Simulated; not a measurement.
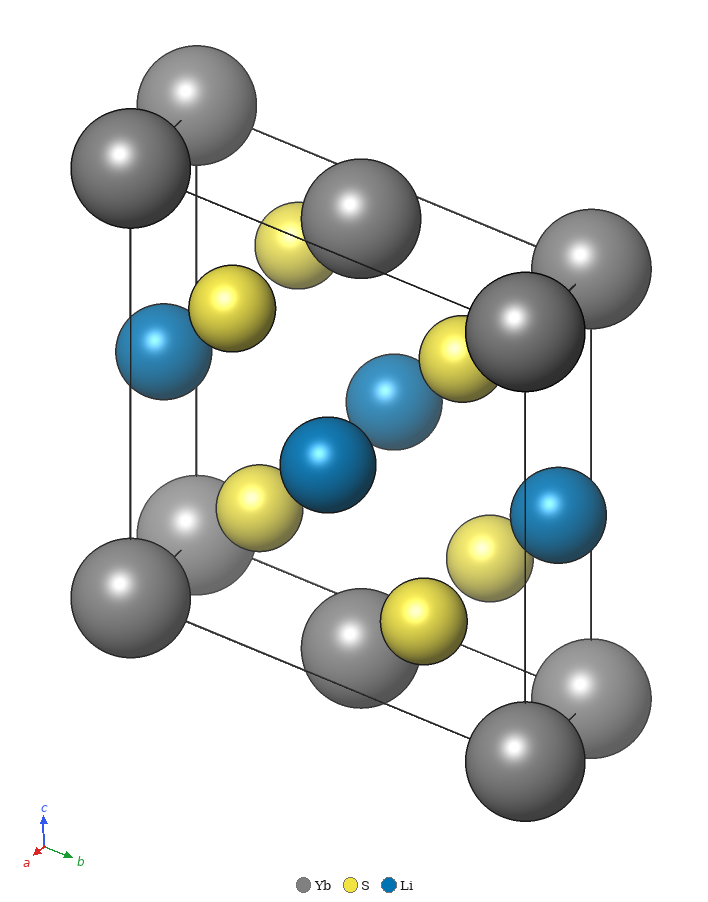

A spheres-only picture of a crystal structure, seen slightly off an axis. Lines trace the edges of the cell (the run's own, in a reduced setting).

```
CELL_PARAMETERS angstrom
-1.88319 3.26178 0.00000
-5.64957 -3.26178 0.00000
1.88319 1.08726 6.35133
ATOMIC_POSITIONS crystal
Yb 0.00000 0.00000 0.00000
Yb 0.50000 0.50000 0.00000
S 0.50000 0.75723 0.77169
S 0.00000 0.25723 0.77169
S 0.00000 0.74277 0.22831
S 0.50000 0.24277 0.22831
Li 0.00000 0.50000 0.50000
Li 0.50000 0.00000 0.50000
```

Level of theory and settings: unnamed code, DFT, PAW plane waves, PBE, E_cut = 420 eV, k-points about 0.34 Å⁻¹ apart, Fermi-Dirac smearing of 0.1 eV, collinear spins. The state is ferromagnetic.

### What net charge does each kind of atom have (Bader)?

Li +0.90 e; Yb +1.67 e; S -1.28 e.

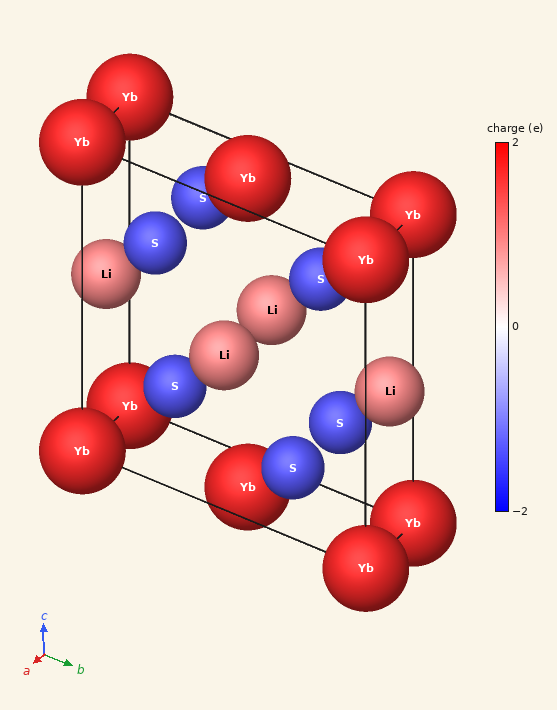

The atoms coloured by those charges.

Provenance: a generated cell, made by putting these elements into a known structure type (the compound may or may not exist in this form); not relaxed. The program was used for an electronic-structure calculation on it.

At this level of theory the cell isn't at rest (compressed, at 5 GPa and force components up to 1.2 eV/Å), so its distances can differ from those at equilibrium, the more so the softer the solid, and its magnetic state may change on relaxation.

Run time: the run behind this (8 atoms in its input) took 3.3 min of wall time on one thread (processor not recorded). The program was a development build.
